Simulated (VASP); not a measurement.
CsH

Input

```
SYSTEM = CsH
PREC     = Accurate       ! precision mode
ENCUT    = 520            ! plane-wave cutoff, eV
EDIFF    = 1E-7           ! SCF threshold, eV
ISMEAR   = 0              ! smearing method
SIGMA    = 0.05           ! smearing width, eV
LREAL    = .FALSE.        ! projectors in reciprocal space
LASPH    = .TRUE.         ! aspherical terms in the spheres
NELM     = 100            ! most SCF steps
ALGO     = Normal         ! electronic algorithm
ISIF     = 2              ! what is computed and relaxed
LWAVE    = .FALSE.        ! write WAVECAR
LCHARG   = .TRUE.         ! write CHGCAR
GGA      = PE             ! functional
LELF     = .TRUE.         ! ELF
LVHAR    = .TRUE.       
NBANDS   = 12             ! bands
```

Run with:

```sh
cat potpaw_PBE.64/Cs_sv/POTCAR potpaw_PBE.64/H/POTCAR > POTCAR
mpirun -np 1 vasp_std > vasp.out
```

Below, planes, directions and counts refer to the conventional cell (a = 3.86 Å, b = 3.86 Å, c = 3.86 Å, α = 90.00°, β = 90.00°, γ = 90.00°).

Space group Pm-3m; a generated structure, not necessarily the stable one.

Theory: Kohn-Sham DFT of a periodic cell, PBE, VASP PAW PBE potentials, recommended (VASP 6.6.1).

Q: Predict the valence pseudo-density and electron localisation function between the atoms.

A: Cs–H (3.34 Å): ρ at the midpoint is about 0.07 e/Å³; the ELF climbs to about 1 towards the hydrogen.

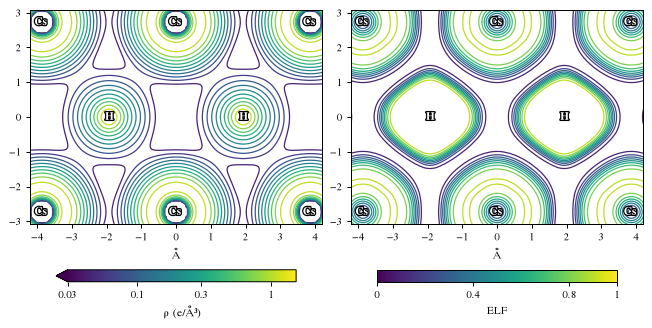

Computed valence pseudo-density and electron localisation function on the (11̄0) plane of the conventional cell, in this order. 

The density is the valence pseudo-density of a PAW calculation; it isn't the true density close to the nuclei.

Cost: the PBE single point behind this (2 atoms in its input) took 7.7 s on one MPI rank of Intel Xeon Platinum 8488C (Sapphire Rapids). The host was shared with other jobs, which can slow a run.
